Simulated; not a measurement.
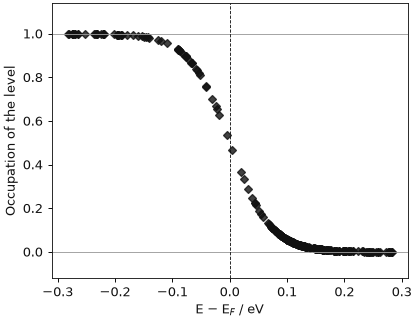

Occupations of the one-electron levels of the k mesh against their energy, from a run on SmP, space group Fm-3m, 4 atoms in the cell, with the program.

Question: Name the smearing function and its width.

Answer: Fermi-Dirac smearing with a width of 0.035 eV. The occupations stay between 0 and 1 and have long exponential tails; the slope at the Fermi level is 1/(4 × width).

A run of the calculation behind this (4 atoms in its input) needed 7.4 min of wall time on one thread of Intel Xeon Platinum 8175M (Skylake/Cascade Lake). The host was shared, so the time is rough. The program was a development build.
